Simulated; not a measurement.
Cell and atoms:

```xyz
8
Lattice="6.2547 0.0000 0.0000 0.0000 6.2547 0.0000 0.0000 0.0000 6.2547" Properties=species:S:1:pos:R:3 pbc="T T T"
Th    3.1273    0.0000    0.0000
Sb    0.0000    0.0000    0.0000
Th    3.1273    3.1273    3.1273
Sb    0.0000    3.1273    3.1273
Th    0.0000    0.0000    3.1273
Sb    3.1273    0.0000    3.1273
Th    0.0000    3.1273    0.0000
Sb    3.1273    3.1273    0.0000
```

**What crystal do these data define?**

The stoichiometry is ThSb. It belongs to space group Fm-3m (No. 225) and has a face-centred cubic lattice. In terms of structure types, this is rock salt (NaCl type). With Z = 4, the cell contains 4 Th, 4 Sb. Each Th has six Sb in an octahedral arrangement at 3.13 Å. Sb is surrounded by six Th in an octahedral arrangement at 3.13 Å. The bonds build a three-dimensional framework.

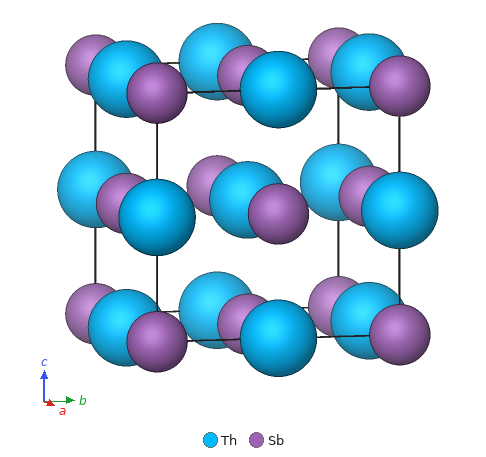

Spheres-only drawing of the structure, looking slightly off an axis. The parallelepiped is the conventional unit cell. Colours: thorium blue, antimony purple.

The structure comes from a structure type known for this compound. The cell was then strained or its atoms displaced on purpose. An electronic-structure calculation with the program was run on it.

Timing: a run of the HSE06 single point behind this (2 atoms in its input) took 45 s of wall time on 4 threads of Intel Xeon Platinum 8259CL (Skylake/Cascade Lake), with a peak memory of 2.2 GiB. Command: `dft run input.yaml --threads 4 --pin off --max-ram 8192MiB --backend cpu --events-out ev --progress --plain --runs-dir out`. The host was shared, and the program was a development build.
